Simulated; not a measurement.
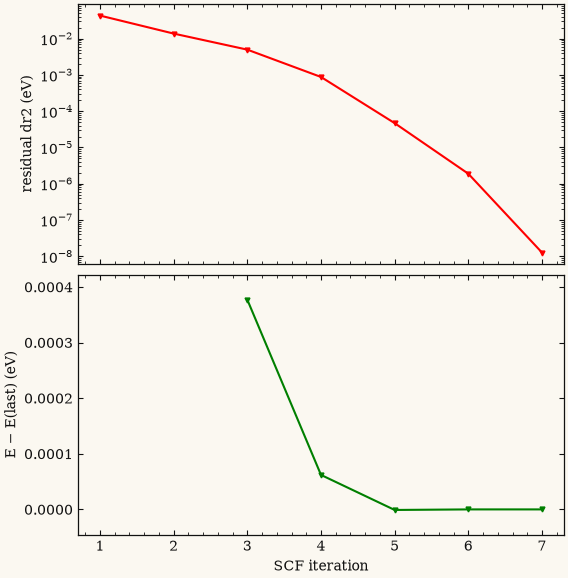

The plot shows the SCF iterations of a calculation: density residual dr2, Harris–Foulkes energy less its last value. The first two energies lie far off the scale and aren't drawn.

Zr (1 atom in the cell), run with an electronic-structure code.

```
crystal:
  lattice:
    - [-1.7876137745, 1.7876137745, 1.7876137745]
    - [1.7876137745, -1.7876137745, 1.7876137745]
    - [1.7876137745, 1.7876137745, -1.7876137745]
  atoms:
    - { symbol: Zr, position: [0.0, 0.0, 0.0] }
kpoints:
  mp_grid: { grid: [16, 16, 16] }
scf:
  occupations: { method: methfessel_paxton, width: 2.0 }
  max_iter: 50
hamiltonian:
  xc: pbe
  pseudopotentials: { kind: all_electron, lapw: { basis_error: 0.00025 } }
output:
  forces: true
  stress: true
  eigenvalues: true
basis:
  ecutwfc: 90
```

Launched with:
```bash
dft run input.yaml --threads 1 --pin off --max-ram 2048MiB --backend cpu --events-out ev --progress --plain --runs-dir out
```

Question: Did the calculation converge?

Answer: The run converged; it took 7 iterations. The residual falls at every step. From the first spectrum the program read the system as a metal and chose the Kerker preconditioner.

Question: Is anything amiss with this input?

Answer: The input holds a fault (a smearing of electronvolts). The SCF closed all the same, which doesn't make the results meaningful for the real system.

Timing: the run behind this took 12 s of wall time on one thread of Arm Neoverse V1, with a peak memory of 0.29 GiB. The host was shared, so the time is rough. The program was a development build.
